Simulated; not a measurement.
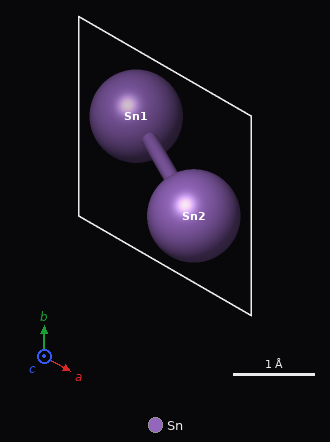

Figure 1. The input geometry (ball-and-stick view of the cell of the calculation, along the c axis; atoms are numbered from 1 in the order of the input). An atom can appear more than once, as a periodic image. Near neighbours in the periodic cell (some may lie outside the picture): Sn has 12 Sn at 2.44 to 2.48 Å.

## Geometry relaxation of Sn

- system: Sn (P6₃/mmc, 2 atoms in the cell)
- method: DFT, PBEsol, PAW with the program's default frozen-core files, scalar-relativistic, no spin polarisation

Its volume is 0.40 times that of the source entry. It belongs to a series of runs on one base structure; here: shape and atoms relaxed at 0.4 of the volume. Figures and captions count atoms from 1; the log counts them from 0 in places.

### Output
```
Engine: dft, aarch64-unknown-linux-gnu
Pseudopotentials: kind: paw
Pseudopotential: Sn, paw, valence charge 14, recommended cutoff 420 eV (normal), Sn.paw
Functional definition: PBEsol
  exchange = pbesol_x
  correlation = pbesol_c
Crystal: 2 atoms, lattice volume = 21.005 Å³
Basis set: ecut = 420 eV, 391 PW (Γ), exchange–correlation on 36×36×54 points (8 copies of the dense FFT grid, shifted against one another)
Bands: 18, of which v1, the nominal top of the filled ones, is band 14 counted from 1 (13 counted from 0)
Symmetry: 24 space group operations
Space group: P63/mmc (ITA 194), of the structure as read, at distance tolerance 2.8e-5 Å
k-points: 84 of 1183
Non-local potential: Sn, projectors of the file, l = 0: 2, l = 1: 2, l = 2: 2, l = 3: 2
PAW form: soft (Blöchl's): semilocal exchange-correlation on the pseudo side does not see the compensation charge
PAW frozen core: Sn, regenerated for the run's functional, and the local potential with it (the file was generated under x = pbe(κ = 0.804, μ = 0.2195149727645171), c = pbe(β = 0.06672455060314922))
PAW one-centre angular grid: Sn, 590 points (default); XC on 64 Gauss nodes
Initial density: superposition of atomic densities (neutral atoms: chi_scale 0, normalization atom), corrected by the library's trained network
Initial wavefunctions: pseudopotential atomic-orbital guess
Functional: x = pbesol(κ = 0.804, μ = 0.12345679012345678), c = pbesol(β = 0.046)
SCF iter   1: F=—  HF=-11880.896367 eV  |F-HF|=—  |Δ(HF+E_count)|=         —  Δρ=7.69e-2  dr2=4.30e-1  ethr=1.77e-3  ⟨swp⟩=7.5  Hψ=8787  notcnv=0
preconditioner: auto → none  [metal: Δε(μ)=0.184 eV  Ē_g=25.679 eV  σ=0.100 eV  W_gap=0.42  n_scr=2 (ndim 8)  ℏωp=42.9 eV  f_vac=0.000  D(μ)=0.39/eV (n_scr^D=2)  sad-step TF]
SCF iter   2: F=—  HF=-11880.891055 eV  |F-HF|=—  |Δ(HF+E_count)|=   5.31e-3  Δρ=4.80e-2  dr2=1.73e-1  ethr=1.53e-3  ⟨swp⟩=2.3  Hψ=2453  notcnv=0  defer=14
SCF iter   3: F=—  HF=-11880.843523 eV  |F-HF|=—  |Δ(HF+E_count)|=   4.75e-2  Δρ=3.99e-3  dr2=2.42e-3  ethr=6.18e-4  ⟨swp⟩=2.5  Hψ=2117  notcnv=0  defer=16
SCF iter   4: F=—  HF=-11880.843201 eV  |F-HF|=—  |Δ(HF+E_count)|=   3.21e-4  Δρ=1.03e-3  dr2=9.43e-5  ethr=8.63e-6  ⟨swp⟩=3.2  Hψ=2986  notcnv=0  defer=16
SCF iter   5: F=—  HF=-11880.843295 eV  |F-HF|=—  |Δ(HF+E_count)|=   9.39e-5  Δρ=9.82e-5  dr2=9.02e-7  ethr=3.37e-7  ⟨swp⟩=3.0  Hψ=2875  notcnv=0  defer=17
SCF iter   6: F=-11880.843298 eV  HF=-11880.843298 eV  |F-HF|=6.22e-9  |Δ(HF+E_count)|=   2.64e-6  Δρ=7.26e-6  dr2=4.51e-9  ethr=3.57e-10  ⟨swp⟩=10.4  Hψ=8803  notcnv=0
SCF 1 converged in 6 iterations: F = -11880.843298 eV  dr2 = 4.51e-9
  greatest PAW one-centre occupation: 0.995 electrons in one spin orbital (limit 2), on the Sn atom at site 1 (counted from 0), in its partial waves of l = 2
relax step   1: F+E_penalty+E_count = -11880.84329805 eV  Δ(F+E_penalty+E_count) = +0.000e0 eV  max|allowed force component| = 3.516e-16 eV/Å  Δτ_max = 0.0000 Å  P = +458.723 GPa  Ω = 21.005 Å³  fix = [volume]  reactions: volume +458.723 GPa  (6 SCF iters, dr2 threshold 1.00e-7 eV, accepted)
Initial density: handed on by an earlier stage of this run
Initial wavefunctions: those handed on with the density
iter 1 solved again at ethr=8.18e-7 eV; its pass at ethr=3.10e-3 eV (dr2=2.29e-4 eV) is discarded
SCF iter   1: F=—  HF=-11880.846696 eV  |F-HF|=—  |Δ(HF+E_count)|=         —  Δρ=1.97e-3  dr2=2.25e-4  ethr=8.18e-7  ⟨swp⟩=3.7  Hψ=12164  notcnv=0
preconditioner: auto → none  [metal: Δε(μ)=0.112 eV  Ē_g=25.671 eV  σ=0.100 eV  W_gap=0.27  n_scr=2 (ndim 8)  ℏωp=42.9 eV  f_vac=0.000  D(μ)=0.33/eV (n_scr^D=2)]
SCF iter   2: F=—  HF=-11880.846752 eV  |F-HF|=—  |Δ(HF+E_count)|=   5.67e-5  Δρ=9.85e-4  dr2=5.29e-5  ethr=8.03e-7  ⟨swp⟩=1.2  Hψ=1528  notcnv=0
SCF iter   3: F=—  HF=-11880.846775 eV  |F-HF|=—  |Δ(HF+E_count)|=   2.22e-5  Δρ=2.86e-5  dr2=3.91e-8  ethr=7.14e-10  ⟨swp⟩=8.9  Hψ=9699  notcnv=0
SCF iter   4: F=-11880.846775 eV  HF=-11880.846775 eV  |F-HF|=1.68e-9  |Δ(HF+E_count)|=   2.74e-8  Δρ=4.55e-6  dr2=1.91e-9  ethr=1.40e-10  ⟨swp⟩=4.5  Hψ=6658  notcnv=0
SCF 2 converged in 4 iterations: F = -11880.846775 eV  dr2 = 1.91e-9
relax step   2: F+E_penalty+E_count = -11880.84677456 eV  Δ(F+E_penalty+E_count) = -3.477e-3 eV  max|allowed force component| = 1.665e-16 eV/Å  Δτ_max = 0.0000 Å  P = +458.127 GPa  Ω = 21.005 Å³  energy of the carried Pulay correction = -1.059e-3 eV  fix = [volume]  reactions: volume +458.127 GPa  (4 SCF iters, dr2 threshold 2.00e-7 eV, accepted)
iter 1 solved again at ethr=1.93e-7 eV; its pass at ethr=3.10e-3 eV (dr2=5.41e-5 eV) is discarded
SCF iter   1: F=—  HF=-11880.870034 eV  |F-HF|=—  |Δ(HF+E_count)|=         —  Δρ=8.80e-4  dr2=4.72e-5  ethr=1.93e-7  ⟨swp⟩=4.0  Hψ=12065  notcnv=0
preconditioner: auto → none  [metal: Δε(μ)=0.305 eV  Ē_g=25.680 eV  σ=0.100 eV  W_gap=0.50  n_scr=2 (ndim 8)  ℏωp=42.9 eV  f_vac=0.000  D(μ)=0.29/eV (n_scr^D=2)]
SCF iter   2: F=—  HF=-11880.870045 eV  |F-HF|=—  |Δ(HF+E_count)|=   1.10e-5  Δρ=4.38e-4  dr2=1.09e-5  ethr=1.69e-7  ⟨swp⟩=1.1  Hψ=1525  notcnv=0
SCF iter   3: F=-11880.870050 eV  HF=-11880.870050 eV  |F-HF|=6.63e-9  |Δ(HF+E_count)|=   4.67e-6  Δρ=1.26e-5  dr2=6.11e-9  ethr=7.14e-10  ⟨swp⟩=8.0  Hψ=8903  notcnv=0
SCF 3 converged in 3 iterations: F = -11880.870050 eV  dr2 = 6.11e-9
relax step   3: F+E_penalty+E_count = -11880.87004980 eV  Δ(F+E_penalty+E_count) = -2.328e-2 eV  max|allowed force component| = 3.701e-17 eV/Å  Δτ_max = 0.0000 Å  P = +458.081 GPa  Ω = 21.005 Å³  energy of the carried Pulay correction = -5.740e-4 eV  fix = [volume]  reactions: volume +458.081 GPa  (3 SCF iters, dr2 threshold 2.00e-7 eV, accepted)
iter 1 solved again at ethr=1.54e-9 eV; its pass at ethr=3.10e-3 eV (dr2=4.30e-7 eV) is discarded
SCF iter   1: F=—  HF=-11880.870207 eV  |F-HF|=—  |Δ(HF+E_count)|=         —  Δρ=9.14e-5  dr2=3.95e-7  ethr=1.54e-9  ⟨swp⟩=4.4  Hψ=11347  notcnv=0
preconditioner: auto → none  [metal: Δε(μ)=0.298 eV  Ē_g=25.681 eV  σ=0.100 eV  W_gap=0.48  n_scr=2 (ndim 8)  ℏωp=42.9 eV  f_vac=0.000  D(μ)=0.29/eV (n_scr^D=0)]
SCF iter   2: F=-11880.870208 eV  HF=-11880.870208 eV  |F-HF|=6.60e-8  |Δ(HF+E_count)|=   9.38e-7  Δρ=4.61e-5  dr2=9.67e-8  ethr=7.14e-10  ⟨swp⟩=5.9  Hψ=6925  notcnv=0
SCF 4 converged in 2 iterations: F = -11880.870208 eV  dr2 = 9.67e-8
relax step   4: F+E_penalty+E_count = -11880.87020793 eV  Δ(F+E_penalty+E_count) = -1.581e-4 eV  max|allowed force component| = 3.608e-16 eV/Å  Δτ_max = 0.0000 Å  P = +458.106 GPa  Ω = 21.005 Å³  energy of the carried Pulay correction = -5.299e-4 eV  fix = [volume]  reactions: volume +458.106 GPa  (2 SCF iters, dr2 threshold 2.00e-7 eV, accepted)
Initial wavefunctions: pseudopotential atomic-orbital guess (no wavefunctions were taken with the density)
iter 1 solved again at ethr=1.08e-8 eV; its pass at ethr=3.10e-3 eV (dr2=3.02e-6 eV) is discarded
SCF iter   1: F=—  HF=-11880.870915 eV  |F-HF|=—  |Δ(HF+E_count)|=         —  Δρ=7.36e-5  dr2=1.65e-7  ethr=1.08e-8  ⟨swp⟩=8.1  Hψ=15980  notcnv=0
SCF iter   2: F=—  HF=-11880.870914 eV  |F-HF|=—  |Δ(HF+E_count)|=   1.14e-6  Δρ=3.73e-5  dr2=4.12e-8  ethr=5.89e-10  ⟨swp⟩=2.8  Hψ=2272  notcnv=0
SCF iter   3: F=-11880.870914 eV  HF=-11880.870914 eV  |F-HF|=5.46e-12  |Δ(HF+E_count)|=   5.87e-8  Δρ=4.40e-7  dr2=1.38e-11  ethr=1.61e-11  ⟨swp⟩=6.8  Hψ=8650  notcnv=0
SCF 5 converged in 3 iterations: F = -11880.870914 eV  dr2 = 1.38e-11
relax step   5: F+E_penalty+E_count = -11880.87091441 eV  Δ(F+E_penalty+E_count) = -7.065e-4 eV  max|allowed force component| = 3.978e-16 eV/Å  Δτ_max = 0.0000 Å  P = +458.093 GPa  Ω = 21.005 Å³  fix = [volume]  reactions: volume +458.093 GPa  stress off target by 4.31e-1 GPa on what of the cell is left free  SCF on the basis re-selected at this cell (its energy is not comparable with the rows above)  (3 SCF iters)
```

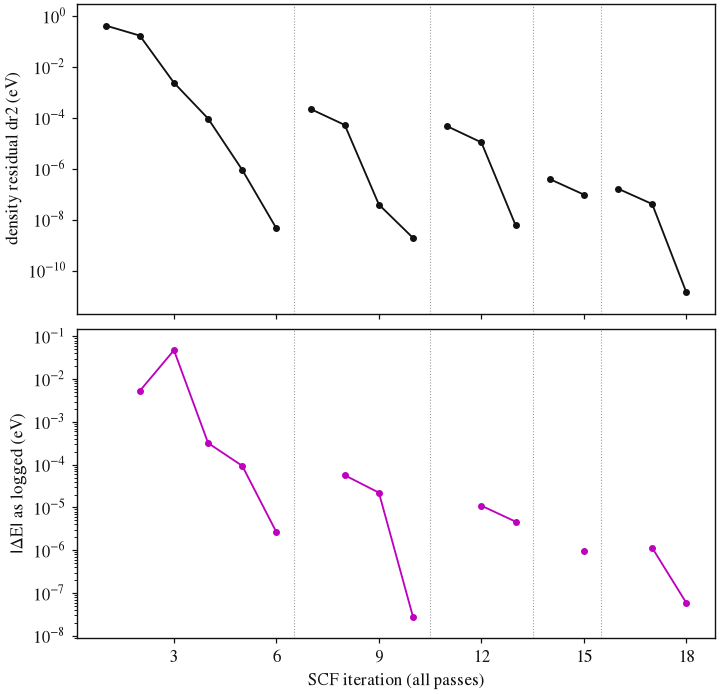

Figure 2. Convergence of the self-consistent field: density residual dr2 and size of the energy change against the SCF iteration. The dotted lines part the SCF passes of the relaxation: geometry steps, rejected trials and re-solves on a re-selected basis. The 5 passes take 2 to 6 iterations each, 18 in all.

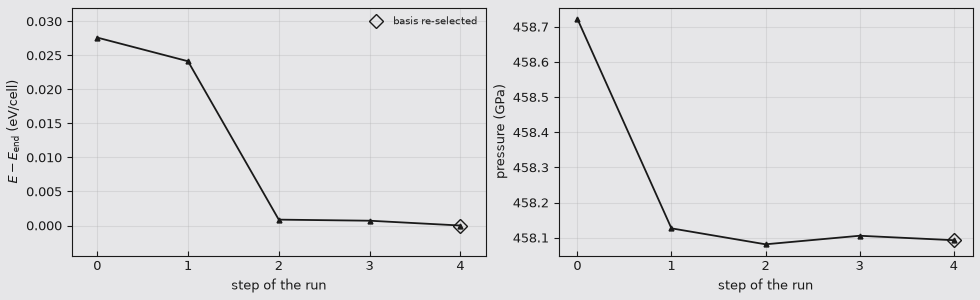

Figure 3. Progress of the relaxation, step by step (the first geometry is step 0 here and step 1 in the log).

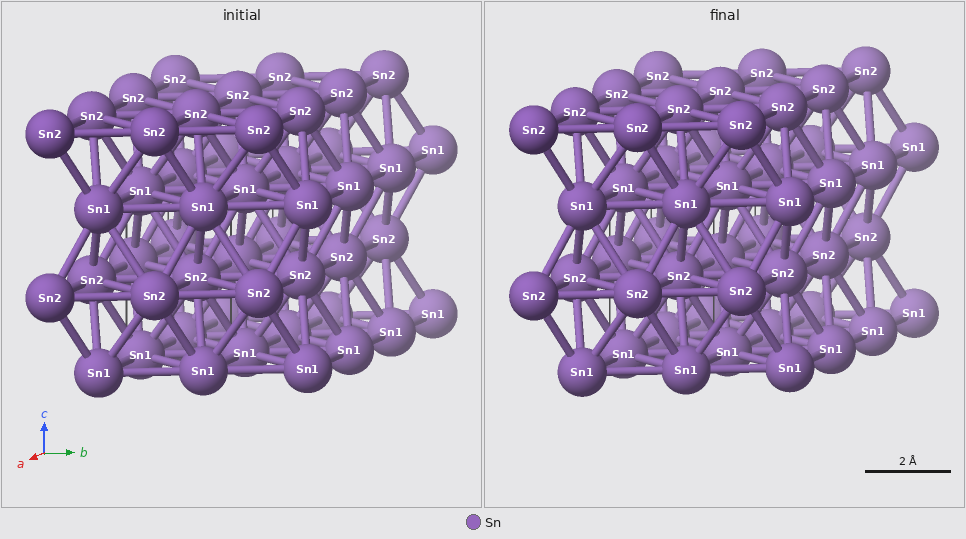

Figure 4. Before (left) and after (right) the relaxation, at one scale (ball-and-stick view of the cell of the calculation, repeated 4 × 3 × 2, seen slightly off an axis). The energy falls by 26.9 meV per cell of the calculation in 3 geometry steps. All forces vanish by symmetry, so only the cell relaxes. Pressure: 458.72 GPa at the start and 458.09 GPa at the end. The atoms keep their places relative to the cell (all moves are under 0.005 Å). The drawn cell changes at constant volume: a = b 2.482 → 2.466 Å (−0.7 %), c 3.938 → 3.990 Å (+1.3 %). Among the contacts that change: Sn1–Sn1 2.482 → 2.466 Å, Sn1–Sn2 2.435 → 2.451 Å. The space group stays P6_3/mmc (No. 194). A last SCF at the same geometry on a re-selected plane-wave basis shifts the energy by −0.7 meV per cell of the calculation. (Atoms are counted from 1 in the order of the input.)

```
basis re-selected at this cell: Δ(F+E_penalty+E_count) = -7.065e-4 eV, ΔP = -0.013 GPa vs the last step (what re-selecting the basis moved, of the pressure what is left beyond the Pulay correction that the steps carried, after the strain that the cell walked since its last selection, with what the two solves' SCF thresholds leave and, on support functions, any second-order correction that the steps lacked; it is no measure of the basis error at this ecutwfc). This SCF's stress stands 4.31e-1 GPa from its target on what of the cell is left free (relax.cell.stress_tol is 7.50e-1 GPa) and its largest allowed force component is 3.98e-16 eV/Å (relax.f_tol is 5.00e-3 eV/Å): within both
SCF converged after 3 iterations
Free energy (F): -11880.870914 eV
Harris-Foulkes:  -11880.870914 eV  (|F-HF|=5.46e-12)
Internal energy: -11880.860794 eV  (E = F + TS)
E sigma→0 (E₀):  -11880.865854 eV
Entropy (-TS):   -0.010120 eV (-5.060 meV/atom)
Fermi energy:    34.501045 eV
--- Per-component energies (eV) ---
  E_band       = 395.982150
  E_kinetic    = 435.740041
  E_local      = -199.830467  (includes V_loc(G=0)·N_el)
  E_nonlocal   = -53.853531
  E_hartree    = 574.779355
  E_xc         = -784.323528
  E_vxc        = -226.833171  (∫ρ·V_xc dr)
  E_paw        = -8131.792220  (= ΣΔE_a)
  E_vpaw       = -708.799401  (= ΣTr[D̂ρ^β])
  E_aug_tail   = -0.000001  (compensation charges beyond the density's cutoff)
  E_ewald      = -3722.150123
  E_core_change = 0.569680  (= ΣΔE_core)
  E_smearing   = -0.010120  (= −TS)
  E_closure    = -0.000000  (closes the sum)
  Σ components = -11880.870914   (vs F -11880.870914, Δ=0.00e0)
--- Forces (eV/Å), atoms counted from 1 ---
  atom   1  Sn     0.00000000     0.00000000     0.00000000
  atom   2  Sn    -0.00000000    -0.00000000    -0.00000000
  max |Σ_I F_I| component: 3.70e-17 eV/Å
--- Stress (GPa, compression-positive) ---
      457.877351       0.000000      -0.000000
        0.000000     457.877351      -0.000000
       -0.000000      -0.000000     458.524205
  P = ⅓ Tr σ = 458.0930 GPa (4580.930 kbar)
--- Relaxed structure (4 steps of the walk, 4 accepted, 1 SCFs on fresh bases) ---
  F+E_penalty+E_count = -11880.87091441 eV   max|allowed force component| = 3.978e-16 eV/Å   (the final SCF, on the basis selected at the relaxed cell)
  cell:  # Å, volume = 21.0048 Å³
    - [2.465501766415801, -2.309730689323471e-34, -3.023322786115294e-19]
    - [-1.2327508832079006, 2.1351871627914907, 1.5116613930576618e-19]
    - [-4.797417530213343e-19, 2.7488156118958335e-33, 3.990045820009749]
  atoms:
    - { symbol: Sn, position: [0.33333333333333337, 0.6666666666666667, 0.24999999999999997] }
    - { symbol: Sn, position: [0.6666666666666667, 0.33333333333333337, 0.7499999999999999] }
```

### Trajectory as extended XYZ (Å, eV, eV/Å), 5 frames, from step=1 to step=5
```
2
Lattice="2.4817 0.0000 0.0000 -1.2409 2.1492 0.0000 0.0000 0.0000 3.9380" Properties=species:S:1:pos:R:3:forces:R:3 step=1 energy=-11880.84330 pressure_GPa=458.72
Sn    0.0000    1.4328    0.9845    0.0000   0.0000   0.0000
Sn    1.2409    0.7164    2.9535    0.0000   0.0000   0.0000
2
Lattice="2.4496 0.0000 0.0000 -1.2248 2.1214 0.0000 0.0000 0.0000 4.0420" Properties=species:S:1:pos:R:3:forces:R:3 step=2 energy=-11880.84677 pressure_GPa=458.13
Sn    0.0000    1.4143    1.0105    0.0000   0.0000   0.0000
Sn    1.2248    0.7071    3.0315    0.0000   0.0000   0.0000
2
Lattice="2.4642 0.0000 0.0000 -1.2321 2.1340 0.0000 0.0000 0.0000 3.9944" Properties=species:S:1:pos:R:3:forces:R:3 step=3 energy=-11880.87005 pressure_GPa=458.08
Sn    0.0000    1.4227    0.9986    0.0000   0.0000   0.0000
Sn    1.2321    0.7113    2.9958    0.0000   0.0000   0.0000
2
Lattice="2.4655 0.0000 0.0000 -1.2328 2.1352 0.0000 0.0000 0.0000 3.9900" Properties=species:S:1:pos:R:3:forces:R:3 step=4 energy=-11880.87021 pressure_GPa=458.11
Sn    0.0000    1.4235    0.9975    0.0000   0.0000   0.0000
Sn    1.2328    0.7117    2.9925    0.0000   0.0000   0.0000
2
Lattice="2.4655 0.0000 0.0000 -1.2328 2.1352 0.0000 0.0000 0.0000 3.9900" Properties=species:S:1:pos:R:3:forces:R:3 step=5 energy=-11880.87091 pressure_GPa=458.09
Sn    0.0000    1.4235    0.9975    0.0000   0.0000   0.0000
Sn    1.2328    0.7117    2.9925    0.0000   0.0000   0.0000
```

This output came from the following input.

### The input
```yaml
crystal:
  lattice:
    - [2.4817336698, 0.0, 0.0]
    - [-1.2408668349, 2.1492444035, 0.0]
    - [0.0, 0.0, 3.9380223202]
  atoms:
    - { symbol: Sn, position: [0.3333333333, 0.6666666667, 0.25] }
    - { symbol: Sn, position: [0.6666666667, 0.3333333333, 0.75] }
kpoints:
  mp_grid: { grid: [13, 13, 7] }
scf:
  occupations: { method: fermi_dirac, width: 0.1 }
hamiltonian:
  xc: pbesol
  pseudopotentials: { kind: paw }
output:
  forces: true
  stress: true
relax:
  f_tol: 0.005
  max_steps: 30
  cell: { stress_tol: 0.75, fix: [volume] }
```

Launch command:
```bash
dft run input.yaml --threads 1 --pin off --max-ram 2048MiB --backend cpu --events-out ev --progress --plain --runs-dir out
```

### Results in brief

```tsv
quantity	value
outcome	converged
space group (tolerance 0.01 Å)	P6₃/mmc (194)
electrons treated	28
free energy	−11880.8709 eV
Fermi energy	34.501 eV
pressure	458.09 GPa
final volume	21.00 Å³
largest force (length of the vector) at the end	under 0.001 eV/Å
final cell	a = 2.466 Å, b = 2.466 Å, c = 3.990 Å, α = 90.00°, β = 90.00°, γ = 120.00°
hardware	1 thread of Arm Neoverse V1, 112 GiB of memory available, shared host
wall time	10 s
peak memory	0.29 GiB
```

### Remarks

The cell is under a pressure of 458 GPa at this level, so it is not at its equilibrium volume.
